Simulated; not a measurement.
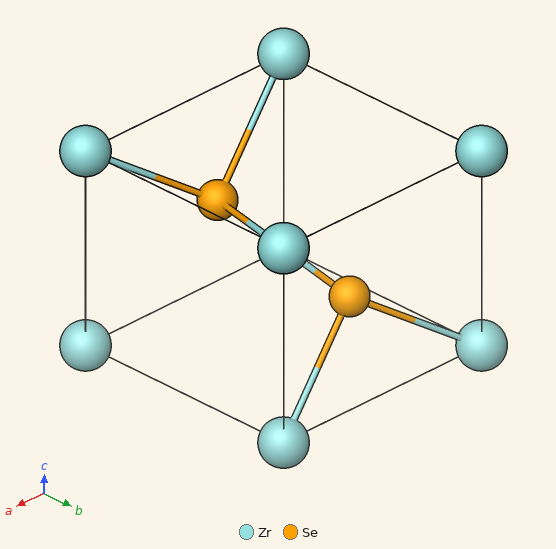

Crystal structure, ball-and-stick style, seen along [111]. The parallelepiped is the conventional unit cell.

The cell is given by a = 3.81 Å, b = 3.81 Å, c = 6.15 Å, α = 90.00°, β = 90.00°, γ = 120.00°.

Pairs joined by sticks: Se–Zr up to 3.39 Å (cut-off distances).

The composition is ZrSe$_{2}$.

Q: What lies around Se?

A: Three Zr in a trigonal pyramidal arrangement at about 2.7 Å.

Q: What kind of network do the bonds form?

A: The contacts within bonding distance build ZrSe2 layers parallel to (001).

Source of the structure: a structure type known for this compound. Earlier steps of the study may have refined or changed the cell and positions. It was the input of a calculation with the program.

Timing: the r2SCAN single point behind this (3 atoms in its input) took 7.5 min of wall time on 4 threads of Intel Xeon Platinum 8488C (Sapphire Rapids), with a peak memory of 1.9 GiB. The host was shared with other jobs. The program was a development build.
